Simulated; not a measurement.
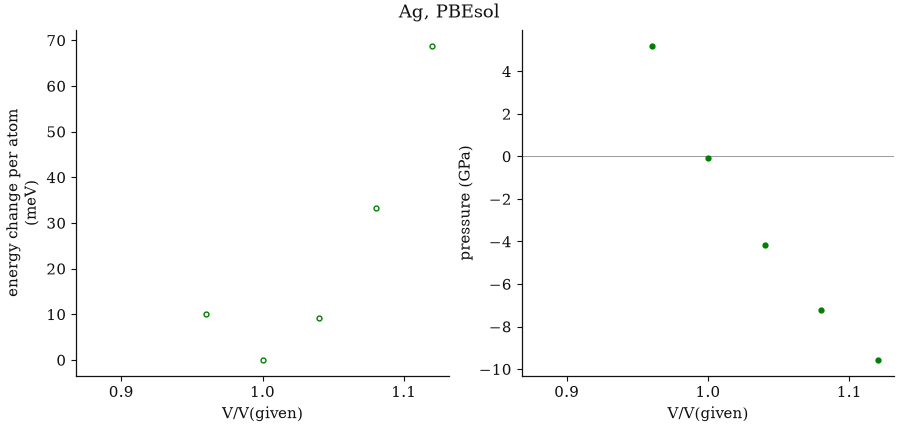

The picture above shows the energy change per atom and pressure against V/V(given) for Ag, space group Im-3m (No. 229).

Cell as given: a = 2.794 Å, b = 2.794 Å, c = 2.794 Å, α = 109.47°, β = 109.47°, γ = 109.47°; 1 atom.

Computed with an electronic-structure code: plane-wave DFT, scalar-relativistic PAW made under PBE with cores redone for the functional, no dispersion; the given relaxed cell is scaled uniformly, energy at zero smearing counts from the unscaled cell, pressure at the given Fermi-Dirac smearing is positive in compression. Level: PBEsol, no spin polarisation.

| setting | value |
| --- | --- |
| wave cutoff | 420 eV |
| smearing width | 0.1 eV |
| k mesh | 15×15×15 |

V(given) is 16.78 Å³/atom.

The points at V/V(given) 0.88 and 0.92 are left out of the plot. What values does the calculation give there?

```json
{"V/V(given)": "0.88", "energy change per atom (meV)": "114", "pressure (GPa)": "21.07"}
{"V/V(given)": "0.92", "energy change per atom (meV)": "45", "pressure (GPa)": "12.08"}
```

Cost: 7 timed runs behind this (PBEsol equation of state) took 0.75 to 1.3 s of wall time each (median 1 s), on 2 threads (processor not recorded). The program was a development build.
